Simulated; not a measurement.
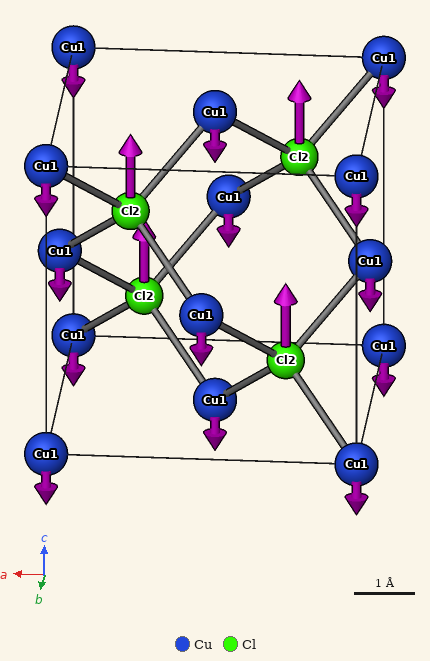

The lowest optical mode of solid CuCl (a generated structure) at a fixed volume, space group F-43m (No. 216), at the zone centre. The purple arrows are the displacements of the atoms (eigenvector over the root of the mass), of arbitrary overall length and sign. A ball-and-stick model of the conventional cell (4 times the calculation's cell), seen from a free direction. Lengths and directions refer to the drawn axes.

Computed with DFT r2SCAN+D3(BJ), scalar-relativistic, plane waves, PAW. (plane-wave cutoff 500 eV; k-point mesh 10 × 10 × 10; occupations fixed; no spin polarisation)

Frequencies are those without the non-analytic (LO–TO) term.

**Is the structure stable against all modes at this point?**

Yes: this softest mode has a real frequency, and so have all others here. That speaks for this wave vector alone: the rest of the zone isn't judged here. This is the T₂ mode (triply degenerate; one member of the set is drawn) at 24.7 meV, the only optical level, infrared- and Raman-active by symmetry. The Cl sublattice moves against the Cu sublattice, along c; the kinetic energy is shared as Cl 64 %, Cu 36 %. Its infrared intensity is 2.7 (D/Å)²/amu for the set. The value is the transverse one; the longitudinal partner lies at 227 cm⁻¹.

Cost: the r2SCAN+D3(BJ) phonon run behind this needed 8.1 min (wall time) on one thread of Arm Neoverse N1, with a peak memory of 1.2 GiB. Launch command: `dft run input.yaml --threads 1 --pin off --max-ram 2560MiB --backend cpu --events-out ev --progress --plain --runs-dir out`. The host was shared, and the program was a development build.
